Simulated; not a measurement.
System: LiBi.

```
Li Bi
1.0
     0.00000    6.33449    0.00000
     9.31640    0.00000    0.00000
     0.00000    0.00000   -5.40244
Li Bi
2 2
Cartesian
  0.0000 3.1672 -1.7126
  4.6582 0.0000 -3.6899
  0.0000 0.0000 -5.0351
  4.6582 3.1672 -0.3674
```

Space group Pmmn; built by placing these elements on a known structure type; computed pressure about −3 GPa in this cell.

These are results of DFT, PAW plane waves, PBE, not measurements.

What will maps of the electron localisation function show?

Li–Bi (3.79 Å): the ELF peaks at about 0.70 in the valence shell of Bi, 2.1 Å from its nucleus, and is about 0.70 at the midpoint.

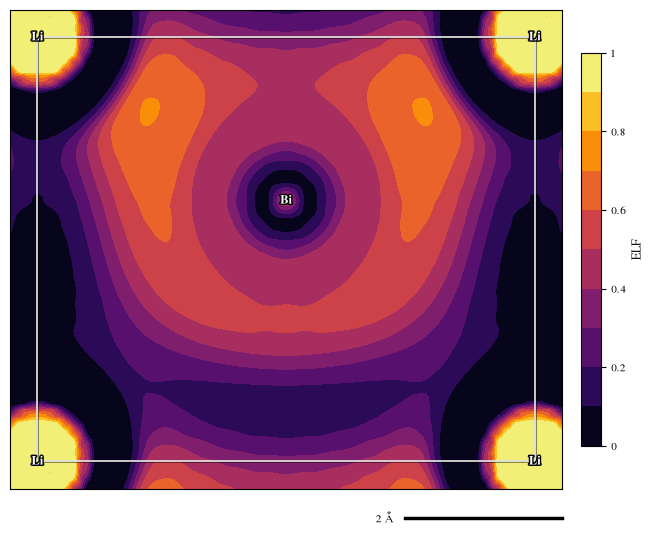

Computed electron localisation function on the (010) plane of the conventional cell. 

The run behind this (4 atoms in its input) took 77 s of wall time on one thread (processor not recorded). The program was a development build.
